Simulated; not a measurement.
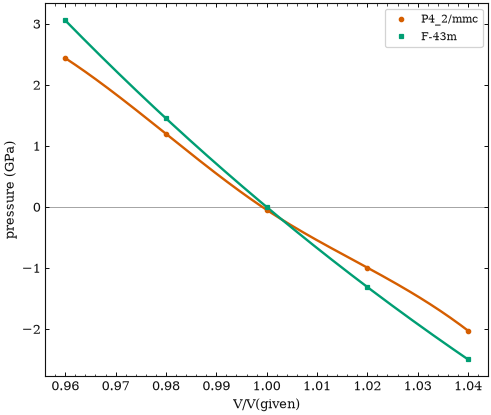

Computed with an electronic-structure code: plane-wave density functional theory, PAW datasets, Gaussian smearing 0.05 eV: equation of state, the given cell scaled in volume with shape and atoms relaxed at each volume (as far as symmetry leaves them free); third-order Birch-Murnaghan fit. Level: LDA, no spin polarisation.

- PAW set: soft_2
- wave cutoff: 420 eV
- symmetry use: detected

**Figure.** Pressure against V/V(given), with one curve for each structure, for ThAs.

Settings that differ: P4_2/mmc: k mesh 8×8×4; F-43m: k mesh 8×8×8; V(given) differs: P4_2/mmc 33.44 Å³/atom, F-43m 34.49 Å³/atom.

The fitted equilibrium volumes, smallest first, are P4_2/mmc 33.44, F-43m 34.49 Å³/atom. The fitted bulk moduli, smallest first, are P4_2/mmc 53.7, F-43m 69.0 GPa. For P4_2/mmc, the pressure falls from 2.439 GPa at V/V(given) 0.96 to −2.027 GPa at 1.04, and changes sign near 1.00. For F-43m, the pressure falls from 3.057 GPa at V/V(given) 0.96 to −2.498 GPa at 1.04, and changes sign near 1.00.

Keep in mind: a displaced or strained cell of this compound lies below its relaxed cell (P4_2/mmc).

Wall-clock times, where recorded: LDA single point (6 runs, 2 to 4 atoms), 1.7 to 30 s each; LDA fixed-volume relaxation (4 runs, 4 atoms), 21 to 29 s each. They ran on 4 threads of Arm Neoverse N1. The times give a sense of scale, and aren't a controlled comparison. The hosts were shared with other jobs. The program was a development build.
